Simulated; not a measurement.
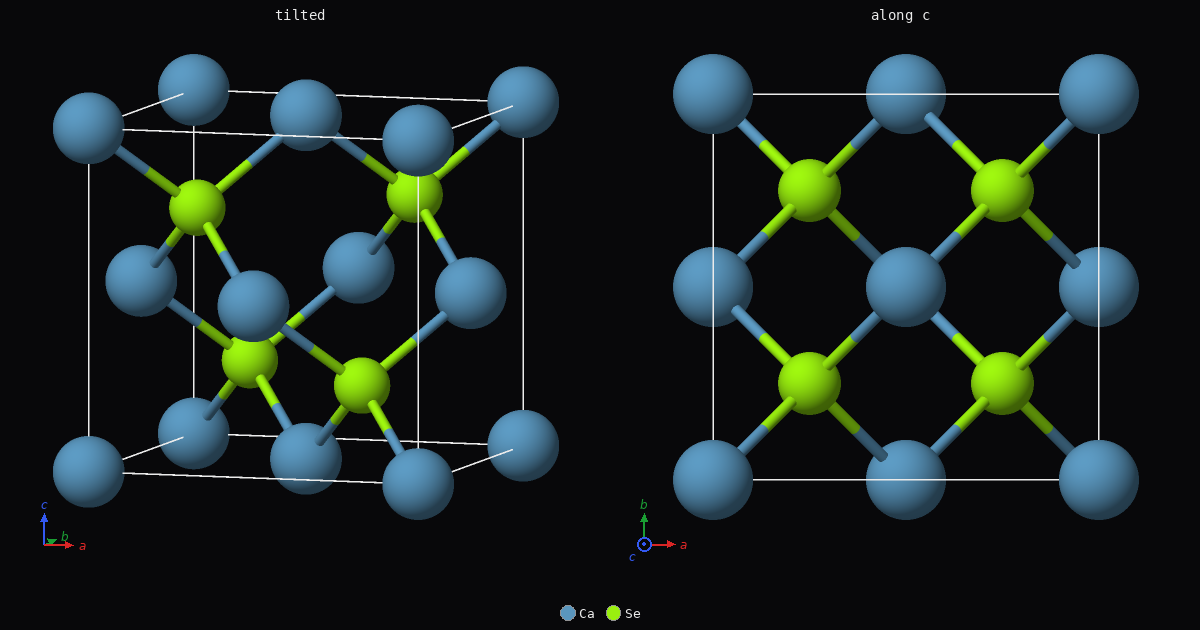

Structure drawing (ball-and-stick), viewed slightly off an axis and along the c axis. The conventional unit cell is drawn as a box.

CaSe, zinc blende (sphalerite type), space group F-43m (No. 216), a = 6.528 Å, b = 6.528 Å, c = 6.528 Å, α = 90.00°, β = 90.00°, γ = 90.00°. Provenance: a structure type filled with these elements by a generator (whether the compound takes this form wasn't checked). The cell was then strained or its atoms displaced on purpose. It was the input of a calculation with the program.

This one geometry was computed with an electronic-structure code (DFT, plane waves, PAW) at three levels of theory: PBE, HSE06 and r2SCAN. It was relaxed with r2SCAN and then strained.

### How does the band gap change with the level of theory?

PBE: a gap of 3.25 eV, indirect; r2SCAN: a gap of 3.75 eV, indirect; HSE06: a gap of 4.14 eV, indirect.

### Collect the results in a table.

| level | cutoff (eV) | k-mesh of the run's cell | gap (eV) | pressure (GPa) |
| --- | --- | --- | --- | --- |
| PBE | 420 | 6×6×6 | 3.25 | 1.0 |
| HSE06 | 420 | 4×4×4 | 4.14 | 0.8 |
| r2SCAN | 500 | 6×6×6 | 3.75 | 0.5 |

Gaps are taken on the k-mesh or band path of each run.

Wall time of the runs with 2 atoms in the input: PBE single point, 1 s; r2SCAN single point, 2.9 s; HSE06 single point, 16 s. They ran on 4 threads (processor not recorded). This isn't a like-for-like benchmark. The program was a development build.
